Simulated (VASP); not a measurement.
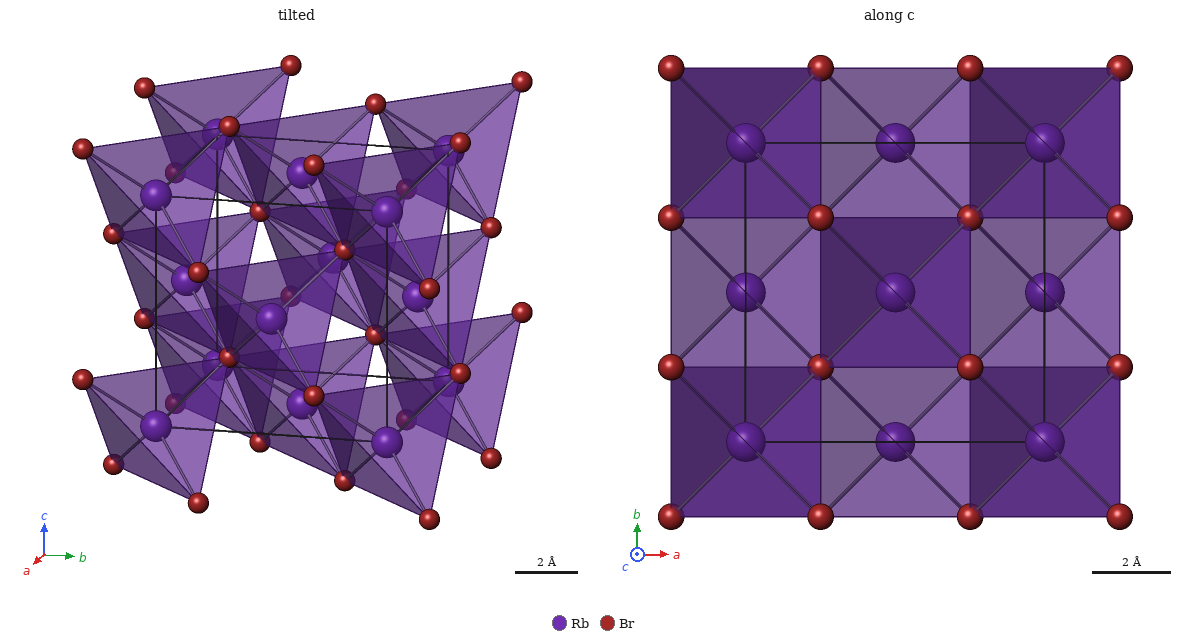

An orthographic polyhedral view of the structure, slightly off an axis and along the c axis. Atoms at the boundary of the conventional unit cell (the box) are drawn once for each face, edge or corner they touch. Some atoms of the next cells are drawn as well.

RbBr, space group F-43m (No. 216), a = 7.74 Å, b = 7.74 Å, c = 7.74 Å, α = 90.00°, β = 90.00°, γ = 90.00°.

Setup: DFT, PBE, plane waves, PAW in VASP; cutoff 520 eV, k-points about 0.23 Å⁻¹ apart, Fermi-Dirac smearing of 0.02 eV.

**How large a gap does the method give, if there is one?**

An insulator at this level, with a gap of 4.08 eV, indirect; the smallest direct gap is 4.16 eV.

**Under what pressure is the structure?**

The computed pressure is 0.2 GPa (compressed: it would expand).

The cell started as a structure type filled with these elements by a generator (whether the compound takes this form wasn't checked). Earlier steps of the study may have refined or changed the cell and positions. It went into a calculation with VASP.
